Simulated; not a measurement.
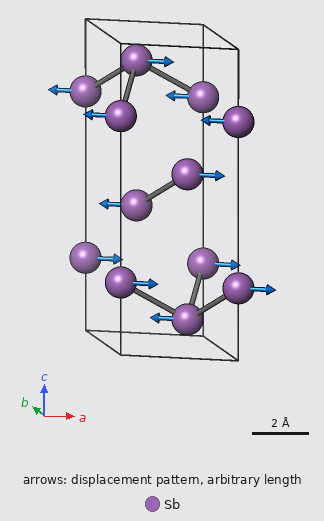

The lowest optical mode of crystalline Sb (a generated structure), space group R-3m (No. 166), at the zone centre. Displacements are drawn as blue arrows; their common scale and sign are arbitrary. The picture is a ball-and-stick view of the conventional cell (3 times the calculation's cell), seen slightly off an axis. Lengths and directions refer to the drawn axes.

Theory: DFT PBE, scalar-relativistic, plane waves, PAW. (plane-wave cutoff 420 eV; k-point mesh 18 × 18 × 18; occupations fermi dirac; smearing width 0.15 eV; no spin polarisation)

The frequencies depend somewhat on the k-mesh and the smearing.

Is this crystal at a minimum with respect to the drawn distortion?

Yes: this softest mode has a real frequency, and so have all others here. That speaks for this wave vector alone: the rest of the zone isn't judged here. This is the E_g mode (doubly degenerate; one member of the set is drawn) at 99 cm⁻¹, the lowest optical level, Raman-active by symmetry. All motion is along a; atoms of one kind move against one another, with no net shift of their sublattice.

Time and hardware: the PBE phonon run behind this took 17 min of wall time on one thread of Arm Neoverse V1, with a peak memory of 2.1 GiB. Launch command: `dft run input.yaml --threads 1 --pin off --max-ram 2560MiB --backend cpu --events-out ev --progress --plain --runs-dir out`. The host was shared, and the program was a development build.
